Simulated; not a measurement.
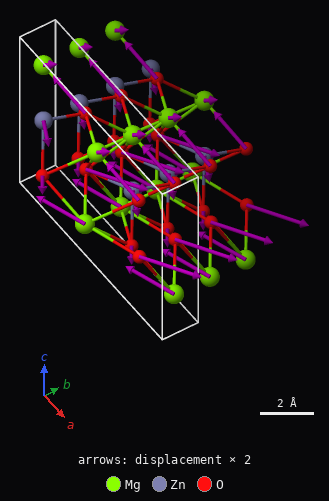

A relaxation of a crystal of Mg₂ZnO₃ (built on the Ca2ZnGa3-8 type type). The starting structure is drawn; purple arrows show the displacements (the part carried along by the change of the cell is left out), 2 times their true length.

The picture is a ball-and-stick view of the conventional cell (2 times the calculation's cell), repeated 1 × 3 × 1 with one cell outlined, seen slightly off an axis. Lengths and directions refer to the drawn axes.

Theory: DFT, PBEsol, plane waves, PAW. Settings: plane-wave cutoff 420 eV; k-point mesh 8 × 8 × 6; occupations fermi dirac; smearing width 0.03 eV; no spin polarisation; cell and atoms relaxed; force threshold 0.01 eV/Å; at most 120 steps.

Q: What happened in the run?

A: Over 27 accepted moves (34 points after the start) the energy falls by 10.265 eV per cell of the calculation. The largest force component goes from 6.1 to 0.00062 eV/Å. The pressure goes from 20.20 to 0.00 GPa. The line search rejected the trial step at point 27 of the run, counted from 0. The SCF was repeated 6 times at an unchanged geometry on a basis and grid sized afresh for the cell, which shifted the energy by 0.590 eV per cell of the calculation at most. An O atom moves most relative to the cell: 1.34 Å along [3 0 2]. Largest moves by element: O 1.34 Å, Mg 1.12 Å, Zn 0.52 Å. Cell: a 8.221 → 11.078 Å (+34.8 %), b 3.474 → 2.928 Å (−15.7 %), c 5.703 → 5.247 Å (−8.0 %), β 133.6° → 124.5°. Volume +18.9 %. Near-neighbour distances that change, for instance: Mg–O 2.530 → 6.212 Å, Mg–O 2.381 → 3.813 Å, Mg–O 2.531 → 3.937 Å, Mg–O 2.510 → 3.887 Å. Near contacts open: Mg–O (2.38 → 3.81 Å), Mg–O (2.40 → 3.72 Å), Mg–O (2.50 → 3.81 Å), Mg–O (2.51 → 3.89 Å). Bond angles that change, for instance: Mg–O–Zn 61.5° → 107.1°, Mg–O–Zn 137.5° → 175.0°, O–Zn–O 91.5° → 125.6°. The space group stays Cm (No. 8). Cost: 6.2 min on 2 threads of Arm Neoverse V1, on a shared host, peak memory 0.56 GiB.
